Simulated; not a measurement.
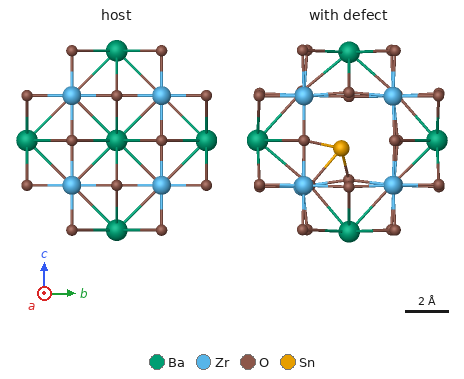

Left: perfect BaZrO₃. Right: the same region with one point defect, after relaxing the atoms in a supercell of 40 sites. Style: ball-and-stick. Shown: the atoms within 5.4 Å of one point, in a slice 4.2 Å thick across the line of sight, along the a axis.

Method: DFT, PBEsol, PAW, plane waves. Settings: plane-wave cutoff 420 eV; k-point mesh 1 × 1 × 1; mesh shifted by (0.25, 0.25, 0.25); no spin polarisation. Fermi-Dirac smearing of 0.01 eV. The axes drawn are those of the host's conventional cell.

Question: What kind of defect was made?

Answer: A barium atom is replaced by tin.

The charge state of the cell is 0.

Question: What does the relaxation do around it?

Answer: In the host the Ba atom has 12 O at 2.96 Å; the Sn atom ends with 3 O at 2.28 to 2.30 Å. Of the host's atoms, an oxygen atom moves furthest from its site, by 0.28 Å. The Sn atom itself moves about 0.62 Å from where it was put, the exact value depending on how a shift of the host is counted.

Limits of the set-up: the periodic images lie only 8.4 Å apart, so the values are limited by the cell's size.

Timing: the PBEsol relaxation behind this (40 atoms in its input) took 54 s of wall time on 7 threads of Arm Neoverse V2. Command: `dft run in.yaml --threads 7 --pin off --max-ram 13300MiB --runs-dir r --events-out ev --progress --plain`. The machine was shared with other jobs. The program was a development build.
